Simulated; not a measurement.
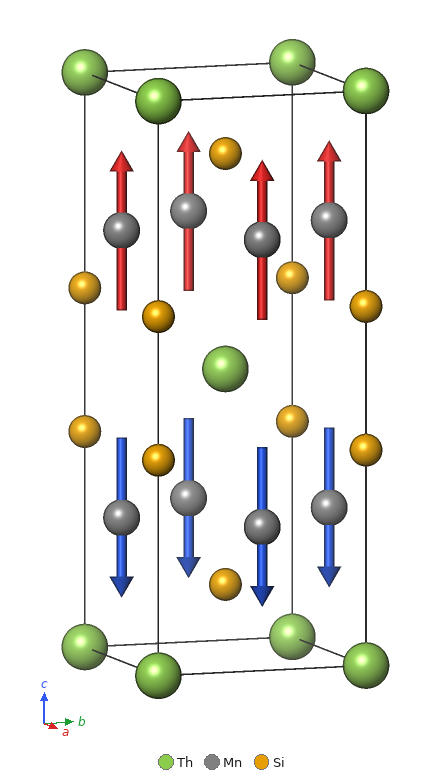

An orthographic spheres-only view of the structure, slightly off an axis. The cell (the run's own, in a reduced setting) is drawn as a box. Arrows are the site magnetic moments above 0.25 μB (those induced on non-metal atoms are left out); longer means larger, and red and blue are up and down (without spin-orbit coupling the axis itself is arbitrary).

This is the state reached for ThMn2Si2. Computational set-up: DFT PBE, scalar-relativistic, plane waves, PAW, plane waves up to 420 eV, k-points about 0.17 Å⁻¹ apart, Gaussian smearing of 0.05 eV, collinear spins.

**How are the moments ordered?**

Antiferromagnetic (within this cell). Site moments: 2 Mn +1.8 μB and 2 Mn −1.8 μB. The net spin moment of the whole cell is 0.0 μB.

The model was built from a structure type known for this compound. It was relaxed at fixed volume with DFT PBE, scalar-relativistic, plane waves, PAW.

At this level of theory the cell isn't at rest (stretched, at -5 GPa), so its distances can differ from those at equilibrium, the more so the softer the solid, and its magnetic state may change on relaxation.

The PBE fixed-volume relaxation behind this (10 atoms in its input) needed 2.1 min on 4 threads of Arm Neoverse V2, with a peak memory of 1.4 GiB. Launch command: `dft run input.yaml --threads 4 --pin off --max-ram 8192MiB --backend cpu --events-out ev --progress --plain --runs-dir out`. The host was shared with other jobs. The program was a development build.
